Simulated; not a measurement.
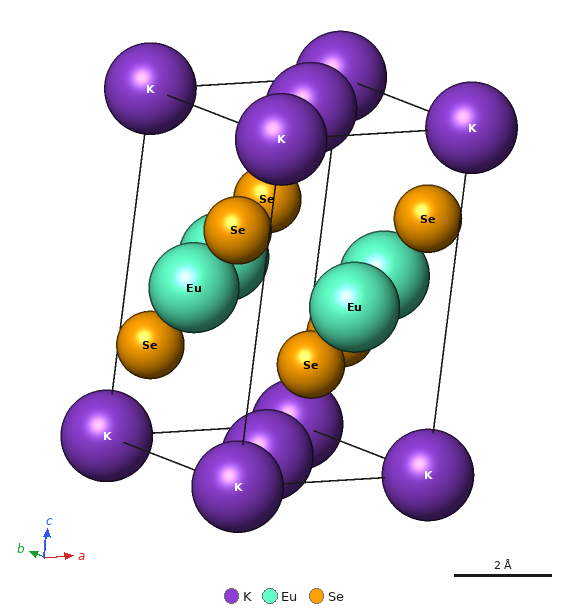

Structure drawing (spheres-only), viewed slightly off an axis. The cell (the run's own, in a reduced setting) is drawn as a box.

```yaml
crystal:
  lattice:
    - [-2.11739, -3.66743, 0.00000]
    - [-6.35217, 3.66743, 0.00000]
    - [2.11739, -1.22248, -7.62351]
  atoms:
    - { symbol: K, position: [0.00000, 0.00000, 0.00000] }
    - { symbol: K, position: [0.50000, 0.50000, 0.00000] }
    - { symbol: Eu, position: [0.00000, 0.50000, 0.50000] }
    - { symbol: Eu, position: [0.50000, 0.00000, 0.50000] }
    - { symbol: Se, position: [0.00000, 0.76537, 0.29611] }
    - { symbol: Se, position: [0.50000, 0.26537, 0.29611] }
    - { symbol: Se, position: [0.00000, 0.23463, 0.70389] }
    - { symbol: Se, position: [0.50000, 0.73463, 0.70389] }
```

Method used: DFT, PAW plane waves, r2SCAN+U. It ran with a 500 eV plane-wave basis, k-points about 0.37 Å⁻¹ apart, Gaussian smearing of 0.045 eV, U = 6.03 eV and J = 0.72 eV on Eu f, collinear spins. The state is ferromagnetic.

> What does a Bader analysis give?

K +0.80 e; Eu +1.76 e; Se -1.28 e.

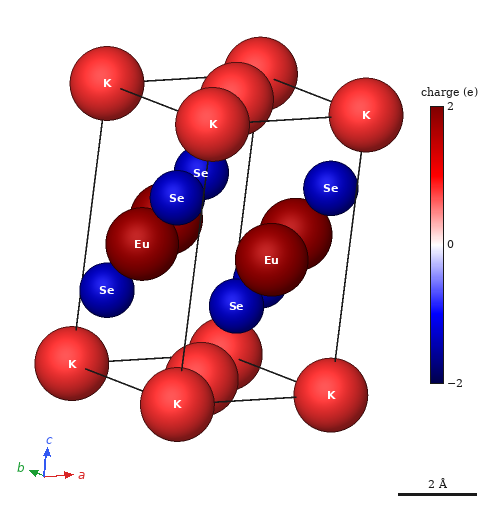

The atoms coloured by those charges.

About the cell: it is a generated cell, made by putting these elements into a known structure type (the compound may or may not exist in this form), and it is unrelaxed. It was run through an electronic-structure code as a DFT input.

Run time: the run behind this (8 atoms in its input) took 2.2 min of wall time on one thread (processor not recorded). The program was a development build.
